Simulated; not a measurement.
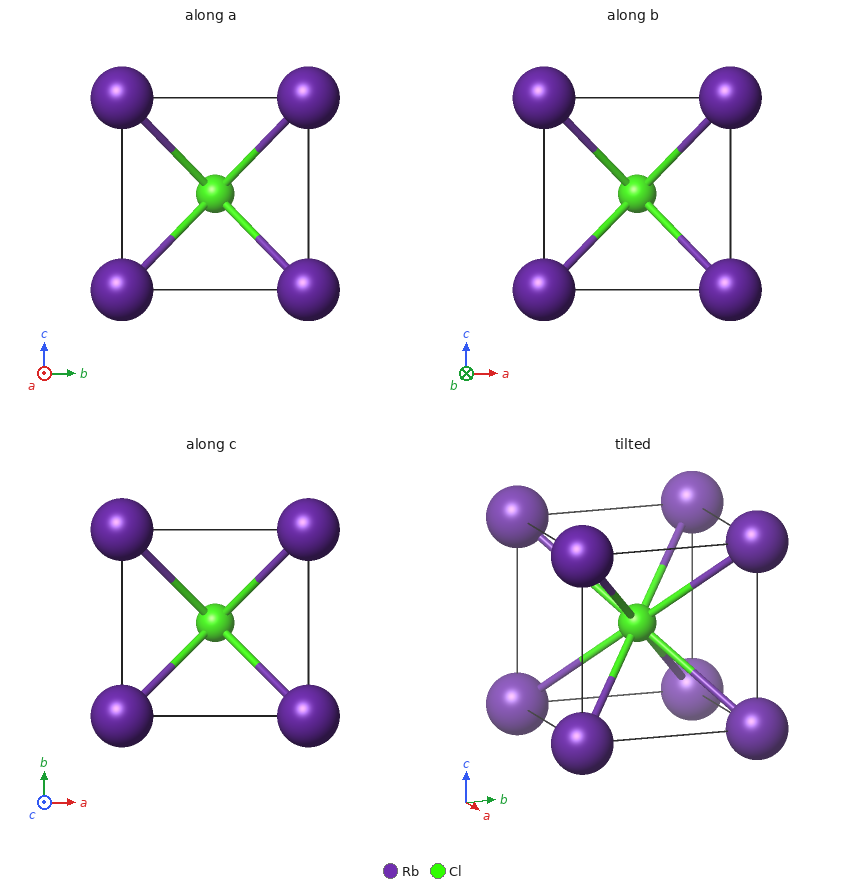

We look at a ball-and-stick model of the crystal along the a axis, along the b axis, along the c axis and slightly off an axis. The conventional unit cell is outlined; an atom on or near a face, edge or corner is repeated at each equivalent position.

Lattice parameters: a = 4.001 Å, b = 4.001 Å, c = 4.121 Å, α = 90.00°, β = 90.00°, γ = 90.00°.

Transcribe the picture into a table of Wyckoff sites.

Space group P4/mmm (No. 123).
```json
{"atom": "Rb", "site": "1a", "x": "0.0000", "y": "0.0000", "z": "0.0000"}
{"atom": "Cl", "site": "1d", "x": "0.5000", "y": "0.5000", "z": "0.5000"}
```

Origin of the cell: a structure type known for this compound. The cell was then strained or its atoms displaced on purpose. It was run through an electronic-structure code as a DFT input.

Time and hardware: the PBE single point behind this (2 atoms in its input) took 4.3 s on 2 threads of Arm Neoverse V1, with a peak memory of 0.37 GiB. The host was shared, so the time is rough. The program was a development build.
